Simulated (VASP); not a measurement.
## B: 7 runs along one coordinate

System: B (2 atoms in the cell).
Method: Kohn-Sham DFT of a periodic cell, r2SCAN, VASP PAW PBE potentials, recommended, no spin polarisation (VASP 6.6.1).

The 7 runs differ only in the geometry, by an even scaling of the cell at fixed fractional positions. The structure was built on a prototype by a generator; it need not be a known phase.

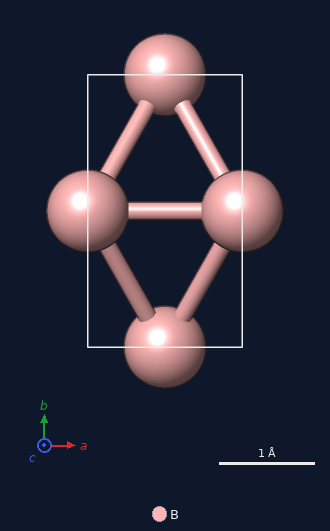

Figure 1. The structure of run 4 (ball-and-stick view of the cell of the calculation, along the c axis; atoms are numbered from 1 in the order of the input).

## INCAR of run 4
```
SYSTEM = B
PREC     = Accurate       ! precision mode
ENCUT    = 520            ! plane-wave cutoff, eV
EDIFF    = 1E-7           ! SCF threshold, eV
ISMEAR   = -1             ! smearing method
SIGMA    = 0.05           ! smearing width, eV
LREAL    = .False.        ! projectors in reciprocal space
LASPH    = .True.         ! aspherical terms in the spheres
NELM     = 80             ! most SCF steps
ALGO     = Normal         ! electronic algorithm
ISIF     = 2              ! what is computed and relaxed
LWAVE    = .False.        ! write WAVECAR
LCHARG   = .True.         ! write CHGCAR
METAGGA  = R2SCAN         ! meta-GGA
LMIXTAU  = .True.       
LELF     = .True.         ! ELF
LVHAR    = .True.       
NBANDS   = 10             ! bands
```

## KPOINTS of run 4
```
regular mesh
0
Gamma
  16 9 7
  0 0 0
```

## POSCAR of run 4
```
B
1.0
    1.6245600000      0.0000000000      0.0000000000
    0.0000000000      2.8661500000      0.0000000000
    0.0000000000      0.0000000000      3.9144000000
B
2
Direct
    0.0000000000      0.5000000000      0.6092600000
    0.5000000000      0.0000000000      0.3907400000
```

Command:
```bash
cat potpaw_PBE.64/B/POTCAR > POTCAR
mpirun -np 1 vasp_std > vasp.out
```

Run 5 has the same physical settings and fractional positions; its lattice vectors (Å) are:
```
   1.635319    0.000000    0.000000
   0.000000    2.885132    0.000000
   0.000000    0.000000    3.940324
```

## Results, with one run withheld

```csv
run,volume per atom (Å³),"free energy per atom, from the lowest run given (meV)",pressure (GPa)
1,8.566,16.27,11.08
2,8.749,6.10,6.60
3,8.931,0.82,2.50
4,9.113,0.00,−1.26
5,9.295,?,?
6,9.478,10.29,−7.84
7,9.660,20.74,−10.72
```

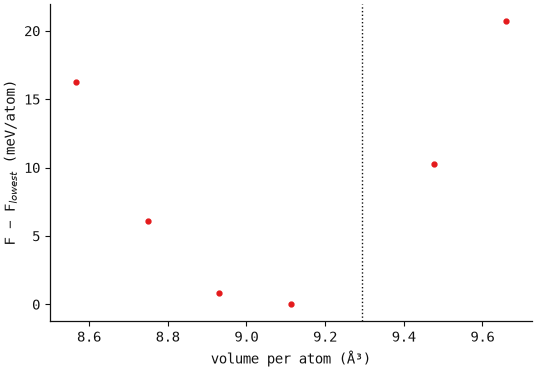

Figure 2. Free energy per atom of the runs given; the dotted line marks run 5.

Fit the runs given and predict run 5.

A cubic polynomial in V^(−2/3) (the Birch–Murnaghan form), fitted to the 6 runs given, misses them by at most 0.01 meV per atom. With x = V^(−2/3) − 0.22994 Å⁻², it reads F = −0.18828 − 91.731 x + 2.2025e+05 x² − 3.6031e+05 x³ (meV per atom). At run 5 it gives 3.25 meV per atom, and the run itself gives 3.27. The slope of the fit gives a pressure −dF/dV of −4.56 GPa there, and the run prints −4.69 GPa. The two needn't agree exactly: the fit is approximate, and the printed stress carries an error of its own. The fit has its minimum at 9.057 Å³ per atom, where V d²F/dV² gives 183 GPa. Cell shape and fractional positions are held, so this is the stiffness under even scaling; the relaxed bulk modulus wasn't computed.

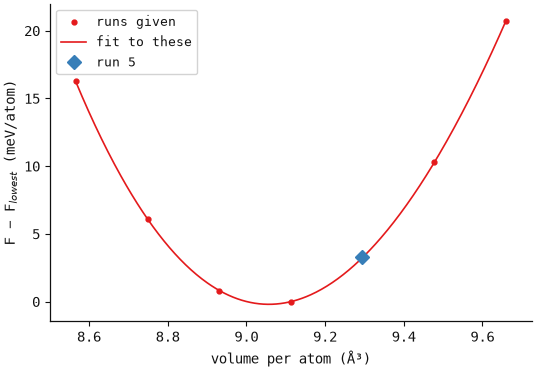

Figure 3. The fit and the withheld run.

## OSZICAR and lines of OUTCAR (run 5)
```
N       E                     dE             d eps       ncg     rms          rms(c)
DAV:   1     0.709861646460E+00    0.70986E+00   -0.32744E+03  2583   0.764E+02
DAV:   2    -0.150944172885E+02   -0.15804E+02   -0.15277E+02  3843   0.110E+02
DAV:   3    -0.152072031399E+02   -0.11279E+00   -0.11266E+00  2814   0.110E+01
DAV:   4    -0.152073421140E+02   -0.13897E-03   -0.13897E-03  4228   0.374E-01
DAV:   5    -0.152073421669E+02   -0.52875E-07   -0.53108E-07  2849   0.419E-03    0.445E+00
DAV:   6    -0.137794075203E+02    0.14279E+01   -0.59548E-01  2842   0.612E+00    0.272E+00
DAV:   7    -0.136182376444E+02    0.16117E+00   -0.53926E-01  3010   0.516E+00    0.300E-01
DAV:   8    -0.136852493481E+02   -0.67012E-01   -0.17663E-01  2660   0.383E+00    0.228E-01
DAV:   9    -0.137101901141E+02   -0.24941E-01   -0.30752E-02  2667   0.168E+00    0.978E-02
DAV:  10    -0.137115459091E+02   -0.13558E-02   -0.18273E-03  3185   0.492E-01    0.430E-02
DAV:  11    -0.137116918864E+02   -0.14598E-03   -0.38846E-04  2702   0.235E-01    0.262E-02
DAV:  12    -0.137120018729E+02   -0.30999E-03   -0.29310E-04  2856   0.188E-01    0.530E-03
DAV:  13    -0.137120408144E+02   -0.38942E-04   -0.40191E-05  2919   0.661E-02    0.309E-03
DAV:  14    -0.137120367006E+02    0.41138E-05   -0.42603E-06  2870   0.273E-02    0.241E-03
DAV:  15    -0.137120401427E+02   -0.34421E-05   -0.18314E-06  2583   0.196E-02    0.671E-04
DAV:  16    -0.137120408689E+02   -0.72616E-06   -0.65570E-07  2863   0.858E-03    0.861E-05
DAV:  17    -0.137120408811E+02   -0.12260E-07   -0.37266E-08  2429   0.260E-03
   1 F= -.13712041E+02 E0= -.13710629E+02  d E =-.282379E-02
[... from OUTCAR:]
  free energy    TOTEN  =       -13.71204088 eV
  energy without entropy =      -13.70921709  energy(sigma->0) =      -13.71062899
 E-fermi :   4.2860     XC(G=0): -10.8467     alpha+bet :-11.9402
  free  energy   TOTEN  =       -13.7120408811 eV
  energy  without entropy=      -13.7092170927  energy(sigma->0) =      -13.71062899
```

Wall times with 2 atoms in the input: r2SCAN equation of state (6 runs), 29 to 32 s each; r2SCAN single point, 43 s. They ran on one MPI rank of Intel Xeon 6975P-C (Granite Rapids). The times give a sense of scale, and aren't a controlled comparison. The hosts were shared with other jobs, which can slow a run.
